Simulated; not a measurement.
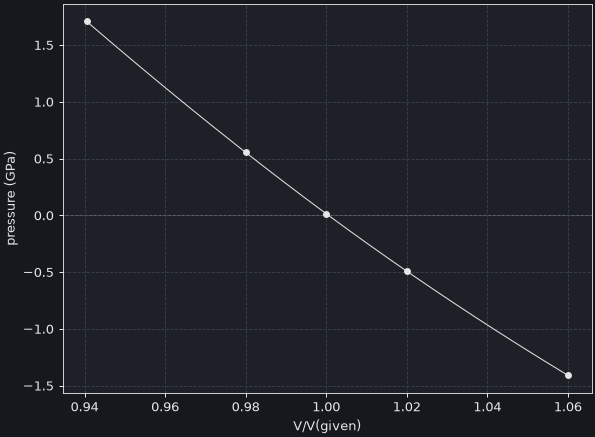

How it was computed, with an electronic-structure code: periodic Kohn-Sham DFT of a crystal at fixed atoms, scaled to the stated factor times the given cell; pressure positive in compression. Level: PBE.

- method: frozen-core PAW
- relativity: scalar
- k mesh: 12×12×7
- occupations: Fermi–Dirac
- smearing width: 0.05 eV
- wave cutoff: 420 eV
- PAW set: soft_2

Cell as given: a = 3.783 Å, b = 3.783 Å, c = 6.076 Å, α = 90.00°, β = 90.00°, γ = 120.00°; 2 atoms.

Figure. Pressure against V/V(given) for La, space group P6_3/mmc (No. 194).

V(given) is 37.65 Å³/atom.

The pressure falls from 1.709 GPa at V/V(given) 0.941 to −1.408 GPa at 1.060, and changes sign near 1.001. The volume at zero pressure from a fit of the pressures is 37.7 Å³/atom. The bulk modulus from that fit is 26 GPa.

Caveats: field gradient without spin-orbit coupling on heavy atoms; no gap: field gradients move with the k mesh; no spin-orbit coupling on heavy atoms; the atomic fractions, and in a volume scan the shape, are frozen while scaling, which makes layered, chain and framework solids too stiff.

Run times: 5 timed runs behind this (inputs of 2 atoms) took 3.9 to 11 s of wall time each (median 4.3 s), on one thread (processor not recorded). The program was a development build.
